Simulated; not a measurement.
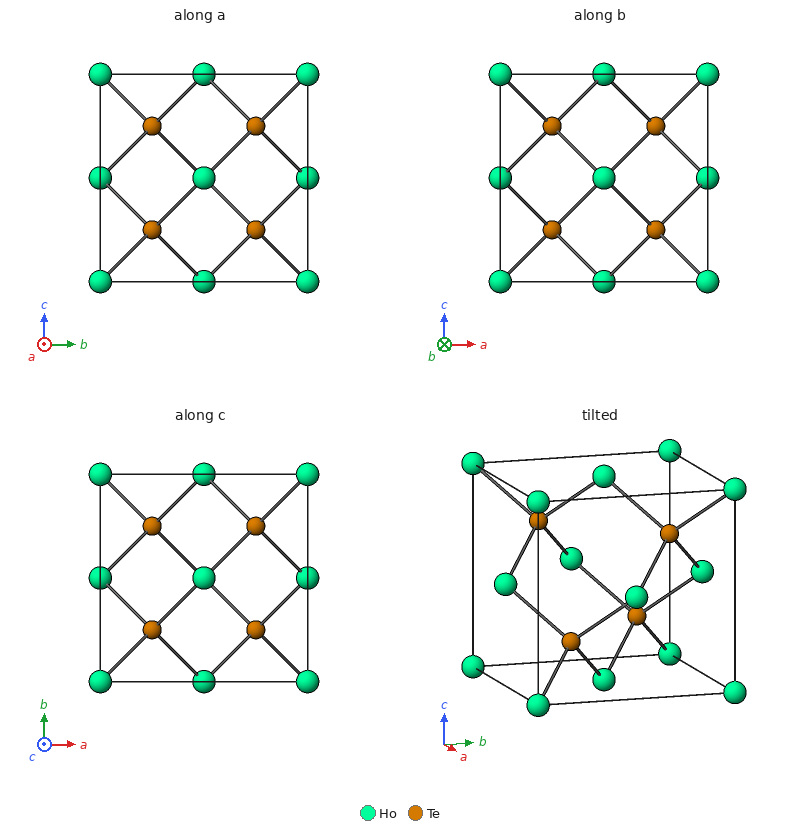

The figure gives a ball-and-stick picture of the atoms, viewed along the a axis, along the b axis, along the c axis and slightly off an axis. Lines trace the edges of the conventional unit cell.

Lattice parameters: a = 7.034 Å, b = 7.034 Å, c = 7.034 Å, α = 90.00°, β = 90.00°, γ = 90.00°.

Q: Record the structure as a table of Wyckoff sites.

A: Space group F-43m (No. 216).
```csv
atom,site,x,y,z
Ho,4a,0.0000,0.0000,0.0000
Te,4d,0.2500,0.2500,0.7500
```

Its origin is a structure type filled with these elements by a generator (whether the compound takes this form wasn't checked). Earlier steps of the study, as a rule a relaxation of our own, may have changed the cell and positions, so they can lie some per cent off the listed ones. It was run through an electronic-structure code as a DFT input.

Cost: the PBE single point behind this (2 atoms in its input) needed 30 s on 2 threads of Arm Neoverse V1, with a peak memory of 0.4 GiB. The host was shared with other jobs. The program was a development build.
